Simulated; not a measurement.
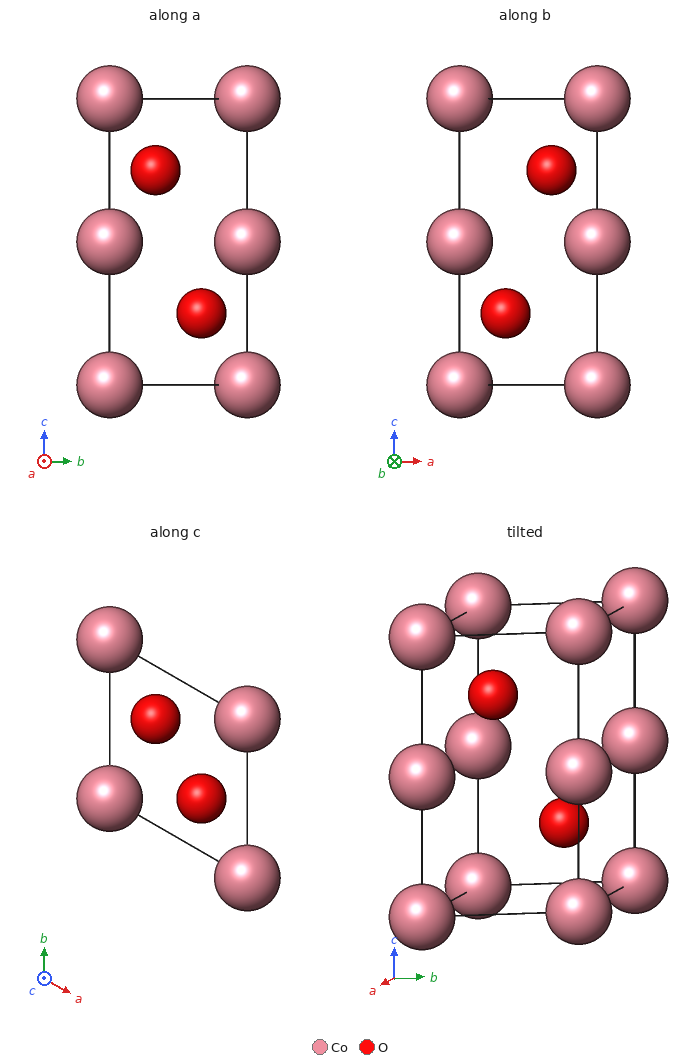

The figure gives a spheres-only picture of the atoms, viewed along the a axis, along the b axis, along the c axis and slightly off an axis. Lines trace the edges of the conventional unit cell.

Lattice parameters: a = 2.9433 Å, b = 2.9433 Å, c = 5.3010 Å, α = 90.000°, β = 90.000°, γ = 120.000°.

**Set out the cell and atoms as a CIF with its space group and independent sites.**

```cif
data_structure
_symmetry_space_group_name_H-M 'P 63/m m c'
_symmetry_Int_Tables_number 194
_cell_length_a 2.9433
_cell_length_b 2.9433
_cell_length_c 5.3010
_cell_angle_alpha 90.000
_cell_angle_beta 90.000
_cell_angle_gamma 120.000
_cell_volume 39.77
loop_
_atom_site_label
_atom_site_type_symbol
_atom_site_symmetry_multiplicity
_atom_site_Wyckoff_symbol
_atom_site_fract_x
_atom_site_fract_y
_atom_site_fract_z
_atom_site_occupancy
Co1 Co 2 a 0.0000 0.0000 0.0000 1
O1 O 2 c 0.3333 0.6667 0.2500 1
```

Starting structure: a structure type filled with these elements by a generator (whether the compound takes this form wasn't checked). Earlier steps of the study, as a rule a relaxation of our own, may have changed the cell and positions, so they can lie some per cent off the listed ones. The program was used for an electronic-structure calculation on it.

At this level of theory the run's own cell isn't at rest (stretched, at -19 GPa), so its distances can differ from those at equilibrium, the more so the softer the solid.

The PBEsol single point behind this (4 atoms in its input) took 71 s of wall time on one thread of Arm Neoverse V1, with a peak memory of 0.77 GiB. The command was `dft run input.yaml --threads 1 --pin off --max-ram 2560MiB --backend cpu --events-out ev --progress --plain --runs-dir out`. The host was shared with other jobs. The program was a development build.
